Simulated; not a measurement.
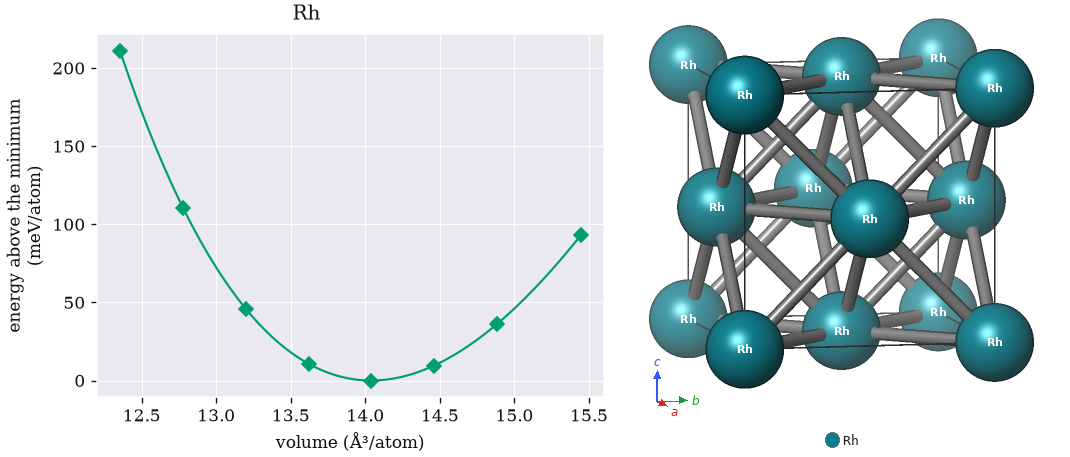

The figure shows the energy above the minimum against volume for Rh, space group Fm-3m (No. 225). The conventional cell is drawn beside the plot.

Structure:
```cif
data_structure
_symmetry_space_group_name_H-M 'P 1'
_symmetry_Int_Tables_number 1
_cell_length_a 2.7079
_cell_length_b 2.7079
_cell_length_c 2.7079
_cell_angle_alpha 60.000
_cell_angle_beta 60.000
_cell_angle_gamma 60.000
_cell_volume 14.04
loop_
_atom_site_label
_atom_site_type_symbol
_atom_site_fract_x
_atom_site_fract_y
_atom_site_fract_z
_atom_site_occupancy
Rh1 Rh 0.00000 0.00000 0.00000 1
```

Calculation: third-order Birch-Murnaghan fit to density functional energies at scaled volumes of the given relaxed cell, shape and atoms relaxed at each volume (as far as symmetry leaves them free); energies count from the fitted minimum; plane waves with PAW datasets, Γ-centred k mesh. Level: PBE, no spin polarisation.

- wave cutoff: 420 eV
- k mesh: 24×24×24
- occupations: Gaussian
- smearing width: 0.1 eV

> How stiff is the solid, and where is its volume at rest?

A third-order Birch–Murnaghan fit gives V0 = 14.04 Å³/atom, B0 = 257 GPa and B′ = 5.2.

> Is there a gap?

No, the levels on the k mesh show a metal at every point.

The computed values:

| volume (Å³/atom) | energy above the minimum (meV/atom) |
| --- | --- |
| 12.355 | 210.9 |
| 12.777 | 110.7 |
| 13.198 | 46.0 |
| 13.619 | 10.7 |
| 14.040 | 0.0 |
| 14.462 | 9.6 |
| 14.883 | 36.2 |
| 15.444 | 92.9 |

Wall times, where recorded: PBE single point (7 runs), 3 to 3.2 s each; PBE cell relaxation, 7.6 s. They ran on one thread of Arm Neoverse V2. Launch command: `dft run input.yaml --threads 1 --pin off --max-ram 2560MiB --backend cpu --events-out ev --progress --plain --runs-dir out`. Each time covers all that its run computed. The hosts were shared with other jobs. The program was a development build.
